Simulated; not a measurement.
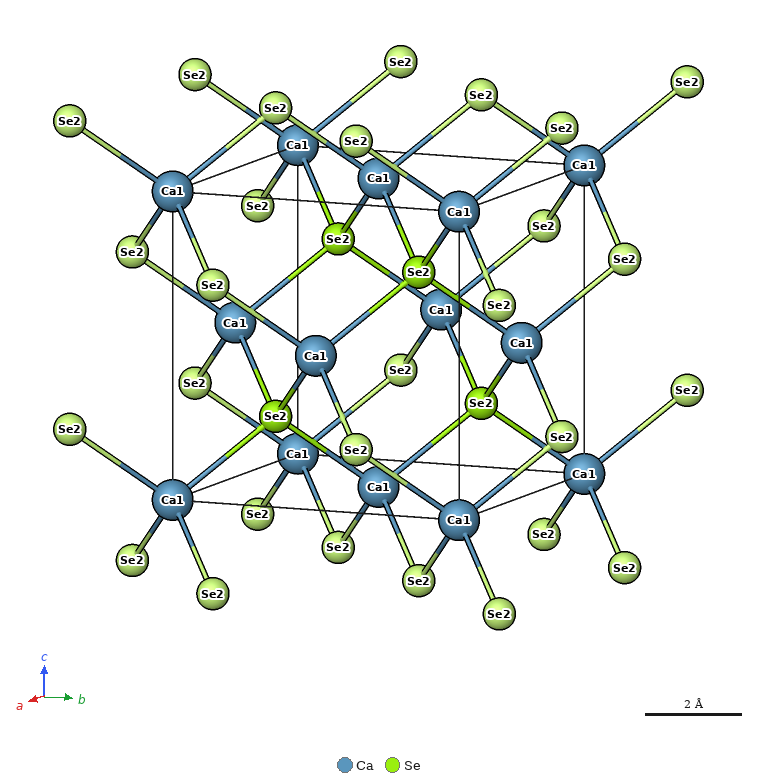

Figure 1. The structure (ball-and-stick view of the cell 4 times as large as that of the calculation, set on its symmetry axes, seen slightly off an axis; neighbours outside the cell are drawn fainter; atoms are numbered from 1 in the order of the input). Near neighbours in the crystal (not all of them lie inside the picture): Ca has 4 Se at 2.84 Å; Se has 4 Ca at 2.84 Å.

CaSe: single-point calculation

CaSe (F-43m, 2 atoms in the cell), computed with DFT, r2SCAN, dispersion d3bjatm, plane waves, PAW, no spin polarisation.

The structure was built on a prototype by a generator; it need not be a known phase. Figures and captions count atoms from 1; the log counts them from 0 in places.

## The program's output
```
Engine: dft, aarch64-unknown-linux-gnu
Pseudopotentials: kind: paw
Pseudopotential: Ca, paw, valence charge 10, recommended cutoff 500 eV (meta_gga), Ca.paw
Pseudopotential: Se, paw, valence charge 16, recommended cutoff 500 eV (meta_gga), Se.paw
Functional definition: r2SCAN
  parameter k0 = 0.174
  parameter k1 = 0.065
  parameter a1 = 4.9479
  exchange = r2scan_x(k0 = k0, k1 = k1, a1 = a1)
  correlation = r2scan_c
Crystal: 2 atoms, lattice volume = 70.543 Å³
Basis set: ecut = 500 eV, 1807 PW (Γ), exchange–correlation on 144×144×144 points (64 copies of the dense FFT grid, shifted against one another)
Bands: 17, of which v1, the nominal top of the filled ones, is band 13 counted from 1 (12 counted from 0)
Symmetry: 24 space group operations
Space group: F-43m (ITA 216), of the structure as read, at distance tolerance 4.1e-5 Å
k-points: 16 of 216 (time reversal used)
Non-local potential: Ca, projectors of the file, l = 0: 3, l = 1: 2, l = 2: 2
Non-local potential: Se, projectors of the file, l = 0: 2, l = 1: 2, l = 2: 3, l = 3: 1
PAW form: soft (Blöchl's): semilocal exchange-correlation on the pseudo side does not see the compensation charge
PAW frozen core: Ca, regenerated for the run's functional (the file was generated under x = pbe(κ = 0.804, μ = 0.2195149727645171), c = pbe(β = 0.06672455060314922))
PAW frozen core: Se, regenerated for the run's functional (the file was generated under x = pbe(κ = 0.804, μ = 0.2195149727645171), c = pbe(β = 0.06672455060314922))
PAW one-centre angular grid: Ca, 302 points (default); XC on 160 Gauss nodes
PAW one-centre angular grid: Se, 590 points (default); XC on 160 Gauss nodes
Initial density: superposition of atomic densities (neutral atoms: chi_scale 0, normalization atom), corrected by the library's trained network
Initial wavefunctions: pseudopotential atomic-orbital guess
Functional: x = r2scan, c = r2scan; τ floored in thin density (d = 2e-4 eV/Å³)
SCF iter   1: F=—  HF=-7304.028077 eV  |F-HF|=—  |Δ(HF+E_count)|=         —  Δρ=4.98e-3  dr2=2.79e-2  dr2_τ=9.25e-3  ethr=1.77e-3  ⟨swp⟩=16.4  Hψ=1534  notcnv=0
preconditioner: auto → none  [insulator: Δε(μ)=3.795 eV  Ē_g=9.051 eV  σ=0.050 eV  W_gap=1.00  n_scr=14 (ndim 8)  ℏωp=12.5 eV  f_vac=0.189  D(μ)=0.00/eV (n_scr^D=0)  ε∞_Penn≈2.9]
iter 2 solved again at ethr=7.60e-6 eV; its pass at ethr=1.07e-4 eV (dr2=1.98e-3 eV) is discarded
SCF iter   2: F=—  HF=-7304.061586 eV  |F-HF|=—  |Δ(HF+E_count)|=   3.35e-2  Δρ=1.71e-3  dr2=1.98e-3  dr2_τ=4.32e-4  ethr=7.60e-6  ⟨swp⟩=3.3  Hψ=1409  notcnv=0
SCF iter   3: F=—  HF=-7304.061538 eV  |F-HF|=—  |Δ(HF+E_count)|=   4.86e-5  Δρ=7.82e-4  dr2=2.65e-4  dr2_τ=2.33e-5  ethr=7.60e-6  ⟨swp⟩=3.0  Hψ=551  notcnv=0
SCF iter   4: F=—  HF=-7304.061699 eV  |F-HF|=—  |Δ(HF+E_count)|=   1.62e-4  Δρ=2.42e-4  dr2=2.83e-5  dr2_τ=4.78e-6  ethr=1.02e-6  ⟨swp⟩=2.6  Hψ=496  notcnv=0
SCF iter   5: F=—  HF=-7304.061720 eV  |F-HF|=—  |Δ(HF+E_count)|=   2.09e-5  Δρ=5.85e-5  dr2=1.88e-6  dr2_τ=1.36e-7  ethr=1.09e-7  ⟨swp⟩=4.0  Hψ=761  notcnv=0
SCF iter   6: F=—  HF=-7304.061719 eV  |F-HF|=—  |Δ(HF+E_count)|=   9.01e-7  Δρ=2.59e-5  dr2=2.34e-7  dr2_τ=1.56e-8  ethr=7.23e-9  ⟨swp⟩=3.1  Hψ=662  notcnv=0
SCF iter   7: F=—  HF=-7304.061719 eV  |F-HF|=—  |Δ(HF+E_count)|=   4.88e-8  Δρ=8.09e-6  dr2=9.85e-8  dr2_τ=3.24e-9  ethr=9.01e-10  ⟨swp⟩=4.8  Hψ=823  notcnv=0
SCF iter   8: F=-7304.061719 eV  HF=-7304.061719 eV  |F-HF|=3.36e-8  |Δ(HF+E_count)|=   5.80e-8  Δρ=3.36e-6  dr2=1.68e-8  dr2_τ=9.31e-11  ethr=3.79e-10  ⟨swp⟩=3.0  Hψ=565  notcnv=0
SCF 1 converged in 8 iterations: F = -7304.061719 eV  dr2 = 1.68e-8
  Residual-converged pass: ⟨swp⟩=6.8  Hψ=1166  notcnv=0  max |occ|·‖R‖ = 9.3e-9 eV (tolerance 1.0e-8 eV)  dr2=1.43e-8  dr2_τ=6.95e-11  dr2_onsite=2.19e-8  max |Δocc| = 0.0e0
  greatest PAW one-centre occupation: 1.000 electrons in one spin orbital (limit 2), on the Se atom at site 1 (counted from 0), in its partial waves of l = 2
SCF converged after 8 iterations
Free energy (F): -7304.061719 eV
Harris-Foulkes:  -7304.061719 eV  (|F-HF|=3.36e-8)
Internal energy: -7304.061719 eV  (E = F + TS)
E sigma→0 (E₀):  -7304.061719 eV
Fermi energy:    4.662503 eV
--- Per-component energies (eV) ---
  E_band       = -610.346505
  E_kinetic    = 397.600989
  E_local      = -3799.750926  (includes V_loc(G=0)·N_el)
  E_nonlocal   = -533.232976
  E_hartree    = 1731.132924
  E_xc         = -236.029051
  E_vxc        = -301.053728  (∫ρ·V_xc dr)
  E_paw        = -2788.202278  (= ΣΔE_a)
  E_vpaw       = 146.760844  (= ΣTr[D̂ρ^β])
  E_aug_tail   = -0.000212  (compensation charges beyond the density's cutoff)
  E_vtau       = 17.057540  (kinetic-family band-sum trace: ∫τ·v_τ [+ j·A + Jᵃ·Aᵃ] dr)
  E_ewald      = -2073.367749
  E_disp       = -0.227004  (pairwise vdW)
  E_core_change = -1.985436  (= ΣΔE_core)
  E_smearing   = -0.000000  (= −TS)
  E_closure    = -0.000000  (closes the sum)
  Σ components = -7304.061719   (vs F -7304.061719, Δ=0.00e0)
--- Forces (eV/Å), atoms counted from 1 ---
  atom   1  Ca     0.00000000    -0.00000000    -0.00000000
  atom   2  Se    -0.00000000     0.00000000     0.00000000
  max |Σ_I F_I| component: 1.76e-16 eV/Å
--- Stress (GPa, compression-positive) ---
       -0.492487      -0.000000      -0.000000
        0.000000      -0.492487       0.000000
       -0.000000       0.000000      -0.492487
  P = ⅓ Tr σ = -0.4925 GPa (-4.925 kbar)
--- Band table (eV; the first three rows and the last of 16) ---
  k-point 0: bands = ["-42.6246", "-42.6246", "-42.6246", "-42.6210", "-42.6210", "-37.7909", "-17.9181", "-17.9181", "-17.9181", "-7.9013", "2.7224", "2.7224", "2.7224", "6.5122", "8.7541", "8.7541", "10.8061"]
  k-point 1: bands = ["-42.6246", "-42.6246", "-42.6246", "-42.6210", "-42.6210", "-37.7904", "-17.9301", "-17.9196", "-17.9196", "-7.8347", "2.3292", "2.7449", "2.7449", "7.2709", "8.6275", "8.6275", "10.3520"]
  k-point 2: bands = ["-42.6247", "-42.6246", "-42.6246", "-42.6210", "-42.6210", "-37.7894", "-17.9539", "-17.9225", "-17.9225", "-7.6997", "1.7890", "2.7833", "2.7833", "8.3092", "8.6467", "8.6467", "9.5581"]
  k-point 15: bands = ["-42.6248", "-42.6246", "-42.6245", "-42.6210", "-42.6210", "-37.7881", "-17.9644", "-17.9364", "-17.9323", "-7.5443", "1.8280", "2.4182", "2.7139", "6.9140", "8.3449", "9.3466", "9.5932"]
```

## File rho_z.tsv
```
# z_ang	rho[e/angstrom^3]
# format = dft-planar-average/11
# lattice	0.000000000	3.279506044	3.279506044
# lattice	3.279506044	0.000000000	3.279506044
# lattice	3.279506044	3.279506044	0.000000000
# sites	2
# site	20	0.000000000	0.000000000	0.000000000
# site	34	1.639753022	1.639753022	1.639753022
0.000000	5.336685e-1
0.128831	5.442955e-1
0.257662	5.382518e-1
0.386493	5.281819e-1
0.515325	5.349941e-1
0.644156	5.868735e-1
0.772987	7.062516e-1
0.901818	8.810124e-1
1.030649	1.044373e0
1.159480	1.102702e0
1.288312	1.008454e0
1.417143	8.029639e-1
1.545974	5.757380e-1
1.674805	3.933562e-1
1.803636	2.725598e-1
1.932467	1.993472e-1
2.061299	1.548887e-1
2.190130	1.256434e-1
2.318961	1.032657e-1
2.447792	8.451815e-2
2.576623	6.925630e-2
2.705454	5.719896e-2
2.834286	4.790565e-2
2.963117	4.123634e-2
3.091948	3.717699e-2
3.220779	3.628655e-2
3.349610	3.974876e-2
3.478441	4.968995e-2
3.607273	6.945175e-2
3.736104	1.028712e-1
3.864935	1.529582e-1
3.993766	2.195238e-1
4.122597	2.974155e-1
4.251428	3.771659e-1
4.380260	4.478712e-1
4.509091	5.013639e-1
```

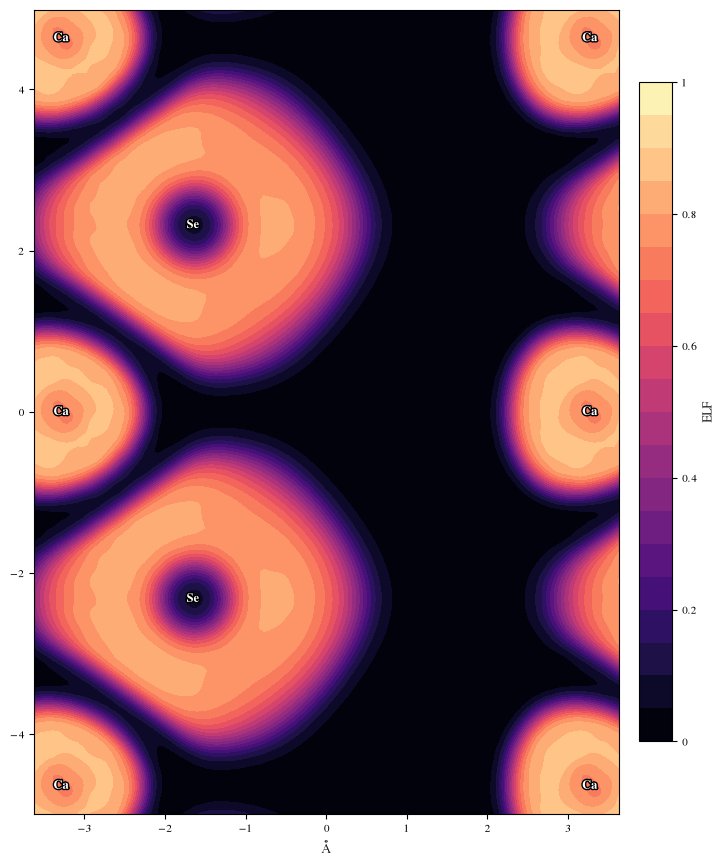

Figure 2. ELF on the (011) plane of the conventional cell. Atoms in the plane: Ca and Se. The strong features right at Ca lie inside the PAW spheres (semicore, d or f shells) and say nothing about bonding. The fields are those of the smooth PAW valence density.

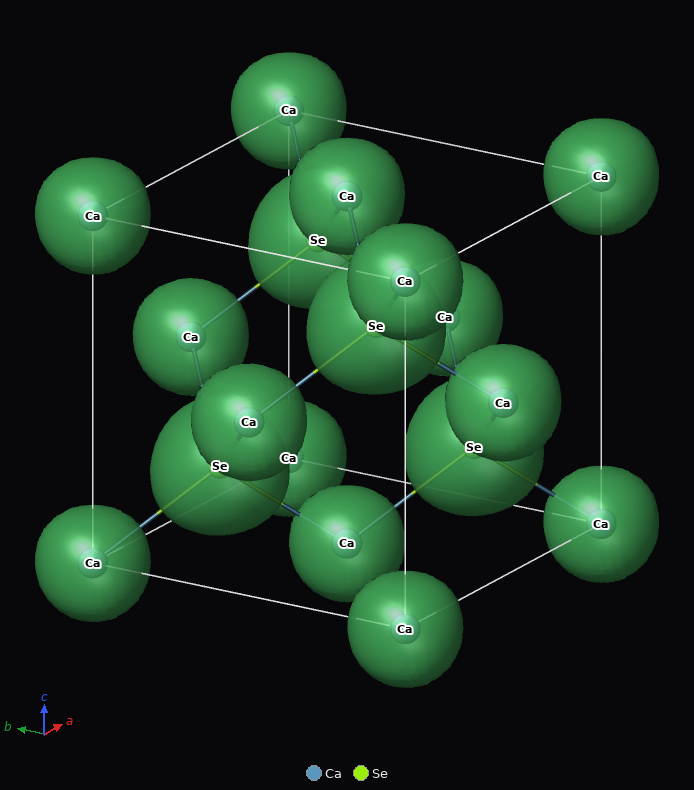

Figure 3. Isosurface of the valence electron density at 0.3 e/Å³ (green), seen at an oblique angle. Sticks mark near contacts. The outline is the cell set on symmetry axes. At this value the density breaks into separate islands; it holds about 85 % of the electrons treated as valence (semicore included). It is pinched off along the Ca–Se (2.84 Å) contacts. On the grid the lowest density along these lines, outside the cores, is 0.2 e/Å³ (Ca–Se, 2.84 Å).

The run was set up as follows.

## Input file
```yaml
crystal:
  lattice:
    - [0.0, 3.2795060436, 3.2795060436]
    - [3.2795060436, 0.0, 3.2795060436]
    - [3.2795060436, 3.2795060436, 0.0]
  atoms:
    - { symbol: Ca, position: [0.0, 0.0, 0.0] }
    - { symbol: Se, position: [0.25, 0.25, 0.25] }
basis:
  ecutwfc: 500
  ecutrho_ratio: 4
kpoints:
  mp_grid: { grid: [6, 6, 6] }
hamiltonian:
  xc: r2scan
  dispersion: d3bjatm
scf:
  occupations: { method: gaussian, width: 0.05 }
  eigensolver: { kind: davidson }
output:
  forces: true
  stress: true
  write_density: true
  write_potential: true
  elf: true
  volumetric_format: npy
```

Launched with:
```bash
dft run input.yaml --threads 2 --pin off --max-ram 2662MiB --backend cpu --events-out ev --progress --plain --runs-dir out
```

## Summary

- outcome: converged
- space group (tolerance 0.01 Å): F-43m (216)
- electrons treated: 26
- free energy: −7304.0617 eV
- Fermi energy: 4.663 eV
- gap on the k-point mesh: 3.70 eV
- pressure: −0.49 GPa
- largest force (length of the vector): under 0.001 eV/Å
- hardware: 2 threads of Arm Neoverse V1, 24 GiB of memory available, shared host
- wall time: 5.2 s (CPU time 10 s)
- peak memory: 0.5 GiB

## Remarks

Settings noted for this run: scf.eigensolver.kind = "davidson", hamiltonian.dispersion = "d3bjatm".
